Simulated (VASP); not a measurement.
Phonon calculation of C (part 3 of 4)

C (4 atoms in the cell); Kohn-Sham DFT of a periodic cell, r2SCAN with rVV10, VASP PAW PBE potentials, recommended, no spin polarisation (VASP 6.6.1); cutoff 520 eV, 18×18×1 k-mesh, fermi-dirac of 0.05 eV. 

Geometry of the input (Å; fractional positions):
```
2.4553  0.0000  0.0000
-1.2277  2.1264  0.0000
0.0000  0.0000  17.3500
C  0.0000  0.0000  0.4029
C  0.3333  0.6667  0.4028
C  0.0000  0.0000  0.5971
C  0.6667  0.3333  0.5972
```

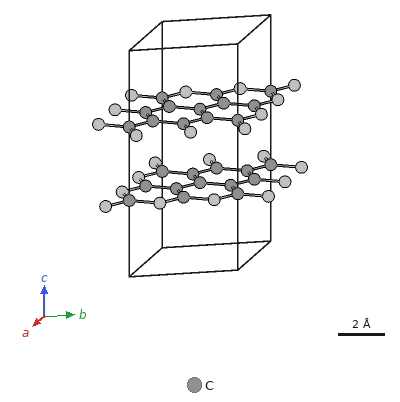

*The structure as given in the input (ball-and-stick view of the 2 × 2 repeat of the cell, with the vacuum cut short, seen slightly off an axis; neighbours outside the cell are drawn fainter).*

**Parts of OUTCAR, continued**
```
  energy  without entropy=      -39.2897609792  energy(sigma->0) =      -39.29019250

--------------------------------------- Ionic step        4  -------------------------------------------

 number of electron      15.9999997 magnetization

------------------------ aborting loop because EDIFF is reached ----------------------------------------

  FORCE on cell =-STRESS in cart. coord.  units (eV):
  Direction    XX          YY          ZZ          XY          YZ          ZX
  --------------------------------------------------------------------------------------
  -------------------------------------------------------------------------------------
  Total        0.2425951      0.2425951     -0.0301392      0.0000000      0.0000000      0.0000000
  in kB        4.2908115      4.2908115     -0.5330760      0.0000000      0.0000000      0.0000000
  external PRESSURE =       2.6828490 kB  Pullay stress =       0.0000000 kB

 VOLUME and BASIS-vectors are now :
 -----------------------------------------------------------------------------
  energy-cutoff  :      520.00
  volume of cell :       90.58
      direct lattice vectors                 reciprocal lattice vectors
     2.455339481  0.000000000  0.000000000     0.407275657  0.235140710  0.000000000
    -1.227669741  2.126386366  0.000000000     0.000000000  0.470281420  0.000000000
     0.000000000  0.000000000 17.350000000     0.000000000  0.000000000  0.057636888

 POSITION                                       TOTAL-FORCE (eV/Angst)
 -----------------------------------------------------------------------------------
      0.00000      0.00000      7.00451        -0.000000      0.000000     -0.258975
     -0.00000      1.41759      6.98924        -0.000000      0.000000      0.257565
      0.00000      0.00000     10.36049         0.000000     -0.000000     -0.000136
      1.22767      0.70880     10.36076         0.000000     -0.000000      0.001546
 -----------------------------------------------------------------------------------
    total drift:                                0.000000     -0.000000     -0.000627

  FREE ENERGIE OF THE ION-ELECTRON SYSTEM (eV)
  ---------------------------------------------------
  free  energy   TOTEN  =       -39.2949703027 eV

  energy  without entropy=      -39.2941066315  energy(sigma->0) =      -39.29453847

--------------------------------------- Ionic step        5  -------------------------------------------

 number of electron      15.9999996 magnetization

------------------------ aborting loop because EDIFF is reached ----------------------------------------

  FORCE on cell =-STRESS in cart. coord.  units (eV):
  Direction    XX          YY          ZZ          XY          YZ          ZX
  --------------------------------------------------------------------------------------
  -------------------------------------------------------------------------------------
  Total        0.2441361      0.2441361     -0.0467847      0.0000000      0.0000000      0.0000000
  in kB        4.3180673      4.3180673     -0.8274865      0.0000000      0.0000000      0.0000000
  external PRESSURE =       2.6028827 kB  Pullay stress =       0.0000000 kB

 VOLUME and BASIS-vectors are now :
 -----------------------------------------------------------------------------
  energy-cutoff  :      520.00
  volume of cell :       90.58
      direct lattice vectors                 reciprocal lattice vectors
     2.455339481  0.000000000  0.000000000     0.407275657  0.235140710  0.000000000
    -1.227669741  2.126386366  0.000000000     0.000000000  0.470281420  0.000000000
     0.000000000  0.000000000 17.350000000     0.000000000  0.000000000  0.057636888

 POSITION                                       TOTAL-FORCE (eV/Angst)
 -----------------------------------------------------------------------------------
      0.00000      0.00000      6.97451         0.000000     -0.000000      0.260186
     -0.00000      1.41759      6.98924         0.000000      0.000000     -0.256561
      0.00000      0.00000     10.36049         0.000000     -0.000000     -0.001255
      1.22767      0.70880     10.36076        -0.000000      0.000000     -0.002370
 -----------------------------------------------------------------------------------
    total drift:                                0.000000     -0.000000      0.000308

  FREE ENERGIE OF THE ION-ELECTRON SYSTEM (eV)
  ---------------------------------------------------
  free  energy   TOTEN  =       -39.2949502237 eV

  energy  without entropy=      -39.2940830498  energy(sigma->0) =      -39.29451664

--------------------------------------- Ionic step        6  -------------------------------------------

 number of electron      15.9999997 magnetization

------------------------ aborting loop because EDIFF is reached ----------------------------------------

  FORCE on cell =-STRESS in cart. coord.  units (eV):
  Direction    XX          YY          ZZ          XY          YZ          ZX
  --------------------------------------------------------------------------------------
  -------------------------------------------------------------------------------------
  Total        0.2620145      0.2581910     -0.0335534      0.1661190      0.0001073      0.0011307
  in kB        4.6342853      4.5666583     -0.5934629      2.9381681      0.0018979      0.0199992
  external PRESSURE =       2.8691602 kB  Pullay stress =       0.0000000 kB

 VOLUME and BASIS-vectors are now :
 -----------------------------------------------------------------------------
  energy-cutoff  :      520.00
  volume of cell :       90.58
      direct lattice vectors                 reciprocal lattice vectors
     2.455339481  0.000000000  0.000000000     0.407275657  0.235140710  0.000000000
    -1.227669741  2.126386366  0.000000000     0.000000000  0.470281420  0.000000000
     0.000000000  0.000000000 17.350000000     0.000000000  0.000000000  0.057636888

 POSITION                                       TOTAL-FORCE (eV/Angst)
 -----------------------------------------------------------------------------------
      0.00000      0.00000      6.98951         0.838449      0.014858      0.000375
      0.01500      1.41759      6.98924        -0.838607     -0.014881      0.000466
      0.00000      0.00000     10.36049         0.000997      0.000832     -0.000316
      1.22767      0.70880     10.36076        -0.000839     -0.000809     -0.000525
 -----------------------------------------------------------------------------------
    total drift:                                0.000209      0.000015     -0.000078

  FREE ENERGIE OF THE ION-ELECTRON SYSTEM (eV)
  ---------------------------------------------------
  free  energy   TOTEN  =       -39.2906237764 eV

  energy  without entropy=      -39.2897620846  energy(sigma->0) =      -39.29019293

--------------------------------------- Ionic step        7  -------------------------------------------

 number of electron      15.9999997 magnetization

------------------------ aborting loop because EDIFF is reached ----------------------------------------

  FORCE on cell =-STRESS in cart. coord.  units (eV):
  Direction    XX          YY          ZZ          XY          YZ          ZX
  --------------------------------------------------------------------------------------
  -------------------------------------------------------------------------------------
  Total        0.2620128      0.2581910     -0.0335364     -0.1661165      0.0001075     -0.0011300
  in kB        4.6342551      4.5666588     -0.5931619     -2.9381241      0.0019011     -0.0199857
  external PRESSURE =       2.8692507 kB  Pullay stress =       0.0000000 kB

 VOLUME and BASIS-vectors are now :
 -----------------------------------------------------------------------------
  energy-cutoff  :      520.00
  volume of cell :       90.58
      direct lattice vectors                 reciprocal lattice vectors
     2.455339481  0.000000000  0.000000000     0.407275657  0.235140710  0.000000000
    -1.227669741  2.126386366  0.000000000     0.000000000  0.470281420  0.000000000
     0.000000000  0.000000000 17.350000000     0.000000000  0.000000000  0.057636888

 POSITION                                       TOTAL-FORCE (eV/Angst)
 -----------------------------------------------------------------------------------
      0.00000      0.00000      6.98951        -0.838448      0.014862      0.000381
     -0.01500      1.41759      6.98924         0.838626     -0.014882      0.000465
      0.00000      0.00000     10.36049        -0.001011      0.000830     -0.000320
      1.22767      0.70880     10.36076         0.000833     -0.000810     -0.000526
 -----------------------------------------------------------------------------------
    total drift:                               -0.000169      0.000025     -0.000078

  FREE ENERGIE OF THE ION-ELECTRON SYSTEM (eV)
  ---------------------------------------------------
  free  energy   TOTEN  =       -39.2906238016 eV

  energy  without entropy=      -39.2897621096  energy(sigma->0) =      -39.29019296

--------------------------------------- Ionic step        8  -------------------------------------------

 number of electron      15.9999997 magnetization

------------------------ aborting loop because EDIFF is reached ----------------------------------------

  FORCE on cell =-STRESS in cart. coord.  units (eV):
  Direction    XX          YY          ZZ          XY          YZ          ZX
  --------------------------------------------------------------------------------------
  -------------------------------------------------------------------------------------
  Total        0.2420348      0.2420348     -0.0282044      0.0000000      0.0000000     -0.0000000
  in kB        4.2809019      4.2809019     -0.4988548      0.0000000      0.0000000     -0.0000000
  external PRESSURE =       2.6876497 kB  Pullay stress =       0.0000000 kB

 VOLUME and BASIS-vectors are now :
 -----------------------------------------------------------------------------
  energy-cutoff  :      520.00
  volume of cell :       90.58
      direct lattice vectors                 reciprocal lattice vectors
     2.455339481  0.000000000  0.000000000     0.407275657  0.235140710  0.000000000
    -1.227669741  2.126386366  0.000000000     0.000000000  0.470281420  0.000000000
     0.000000000  0.000000000 17.350000000     0.000000000  0.000000000  0.057636888

 POSITION                                       TOTAL-FORCE (eV/Angst)
 -----------------------------------------------------------------------------------
      0.00000      0.00000      6.98951        -0.000000      0.000000      0.257720
     -0.00000      1.41759      7.00424        -0.000000     -0.000000     -0.259639
      0.00000      0.00000     10.36049         0.000000     -0.000000      0.001199
      1.22767      0.70880     10.36076         0.000000     -0.000000      0.000720
 -----------------------------------------------------------------------------------
    total drift:                               -0.000000      0.000000     -0.000243

  FREE ENERGIE OF THE ION-ELECTRON SYSTEM (eV)
  ---------------------------------------------------
  free  energy   TOTEN  =       -39.2949642900 eV

  energy  without entropy=      -39.2940987145  energy(sigma->0) =      -39.29453150

--------------------------------------- Ionic step        9  -------------------------------------------

 number of electron      15.9999996 magnetization

 Free energy of the ion-electron system (eV)
  ---------------------------------------------------
  ext. energy  EPLUGINS =         0.00000000
  ---------------------------------------------------
  free energy    TOTEN  =       -39.29495162 eV

  energy without entropy =      -39.29408659  energy(sigma->0) =      -39.29451911

 E-fermi :  -0.8186     XC(G=0):  -4.6901     alpha+bet : -4.4256

 val. band max:       -0.8195900635   @ k =   0.3333   0.3333   0.0000
 cond. band min:      -0.8177693273   @ k =   0.3333   0.3333   0.0000
 fundamental gap:      0.0018207363
 Fermi energy:        -0.8186188757

 k-point     1 :       0.0000    0.0000    0.0000
  band No.  band energies     occupation
      1     -21.7404      2.00000
      2     -21.5985      2.00000
      3      -9.4324      2.00000
      4      -8.4581      2.00000
      5      -4.0290      2.00000
      6      -4.0290      2.00000
      7      -4.0191      2.00000
      8      -4.0191      2.00000
      9       2.8458      0.00000
     10       3.3641      0.00000
     11       4.1359      0.00000
     12       6.0055      0.00000

 k-point     2 :       0.0556    0.0000    0.0000
  band No.  band energies     occupation
      1     -21.6624      2.00000
      2     -21.5212      2.00000
      3      -9.3385      2.00000
      4      -8.3667      2.00000
      5      -4.3535      2.00000
      6      -4.3402      2.00000
      7      -4.1987      2.00000
      8      -4.1865      2.00000
      9       2.9460      0.00000
     10       3.4649      0.00000
     11       4.2365      0.00000
     12       6.1051      0.00000

 k-point     3 :       0.1111    0.0000    0.0000
  band No.  band energies     occupation
      1     -21.4289      2.00000
      2     -21.2895      2.00000
      3      -9.0578      2.00000
      4      -8.0937      2.00000
      5      -5.2419      2.00000
      6      -5.2204      2.00000
      7      -4.6479      2.00000
      8      -4.6314      2.00000
      9       3.2469      0.00000
     10       3.7672      0.00000
     11       4.5384      0.00000
     12       6.4037      0.00000

 k-point     4 :       0.1667    0.0000    0.0000
  band No.  band energies     occupation
      1     -21.0409      2.00000
      2     -20.9045      2.00000
      3      -8.5932      2.00000
      4      -7.6428      2.00000
      5      -6.5122      2.00000
      6      -6.4805      2.00000
      7      -5.2499      2.00000
      8      -5.2298      2.00000
      9       3.7481      0.00000
     10       4.2701      0.00000
     11       5.0414      0.00000
     12       6.8977      0.00000

 k-point     5 :       0.2222    0.0000    0.0000
  band No.  band energies     occupation
      1     -20.5006      2.00000
      2     -20.3684      2.00000
      3      -7.9943      2.00000
      4      -7.9584      2.00000
      5      -7.9432      2.00000
      6      -7.0204      2.00000
      7      -5.8876      2.00000
      8      -5.8650      2.00000
      9       4.4484      0.00000
     10       4.9699      0.00000
     11       5.7434      0.00000
     12       7.4665      0.00000

 [... the levels of 18 k-points are left out ...]

 k-point    24 :       0.3889    0.1111    0.0000
  band No.  band energies     occupation
      1     -16.7436      2.00000
      2     -16.6457      2.00000
      3     -13.8841      2.00000
      4     -13.8079      2.00000
      5      -8.5385      2.00000
      6      -8.5013      2.00000
      7      -3.8301      2.00000
      8      -3.2398      2.00000
      9       1.2820      0.00000
     10       1.7087      0.00000
     11       8.2122      0.00000
     12       8.4296      0.00000

 [... further k-points ...]

------------------------ aborting loop because EDIFF is reached ----------------------------------------

  FORCE on cell =-STRESS in cart. coord.  units (eV):
  Direction    XX          YY          ZZ          XY          YZ          ZX
  --------------------------------------------------------------------------------------
  -------------------------------------------------------------------------------------
  Total        0.2446606      0.2446606     -0.0485557      0.0000000      0.0000000      0.0000000
  in kB        4.3273445      4.3273445     -0.8588119      0.0000000      0.0000000      0.0000000
  external PRESSURE =       2.5986257 kB  Pullay stress =       0.0000000 kB
```

Cost: the VASP run behind this needed 47 min of wall time on one MPI rank of AMD EPYC 9R45 (Zen 5). Command: `mpirun -np 1 vasp_std > vasp.out`. The host was shared with other jobs.
